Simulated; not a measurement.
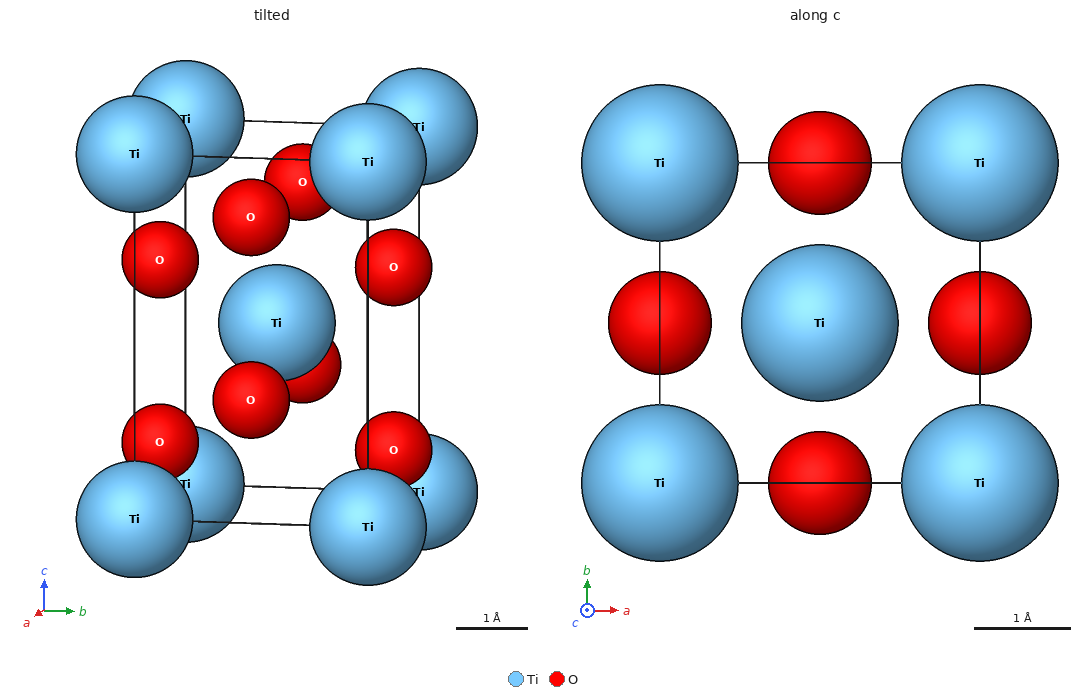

A spheres-only picture of a crystal structure, seen slightly off an axis and along the c axis. The frame is the conventional unit cell; atoms at its boundary are shown with their periodic copies.

TiO2, space group P4_2/nmc (No. 137), a = 3.367 Å, b = 3.367 Å, c = 5.205 Å, α = 90.00°, β = 90.00°, γ = 90.00°. The structure comes from a structure type filled with these elements by a generator (whether the compound takes this form wasn't checked). Earlier steps of the study may have refined or changed the cell and positions. It was the input of a calculation with the program.

This one geometry was computed with an electronic-structure code (DFT, plane waves, PAW) at four levels of theory: r2SCAN, HSE06, PBE0 and PBE. It was relaxed beforehand with r2SCAN.

### Which level gives the highest pressure at this volume, and what does that say about its equilibrium volume?

Highest: PBE (5.7 GPa), which points to the largest equilibrium volume. Lowest, with the smallest volume: HSE06 (-3.0 GPa) and PBE0 (-3.1 GPa). Levels within 0.5 GPa of each other can't be told apart.

### How does the band gap change with the level of theory?

PBE: a gap of 2.54 eV, indirect; r2SCAN: a gap of 2.94 eV, indirect; HSE06: a gap of 4.06 eV, indirect; PBE0: a gap of 4.81 eV, indirect.

### Collect the results in a table.

| level | cutoff (eV) | k-mesh of the run's cell | gap (eV) | pressure (GPa) |
| --- | --- | --- | --- | --- |
| r2SCAN | 500 | 8×8×6 | 2.94 | 0.0 |
| HSE06 | 420 | 4×4×4 | 4.06 | -3.0 |
| PBE0 | 420 | 4×4×4 | 4.81 | -3.1 |
| PBE | 420 | 8×8×6 | 2.54 | 5.7 |

Gaps are taken on the k-mesh, the band path or extra points of each run.

Wall time of the runs with 6 atoms in the input: PBE band structure, 3.8 s on 2 threads; r2SCAN single point, 7.1 s on 2 threads; PBE0 single point, 24 s on one NVIDIA H100 GPU, with 2 threads; HSE06 single point, 30 s on one NVIDIA H100 GPU, with 2 threads. They ran on 2 threads of AMD EPYC 7R13 (Zen 3), plus one NVIDIA H100 GPU for 2 of the runs. This isn't a like-for-like benchmark. The hosts were shared, and the program was a development build.
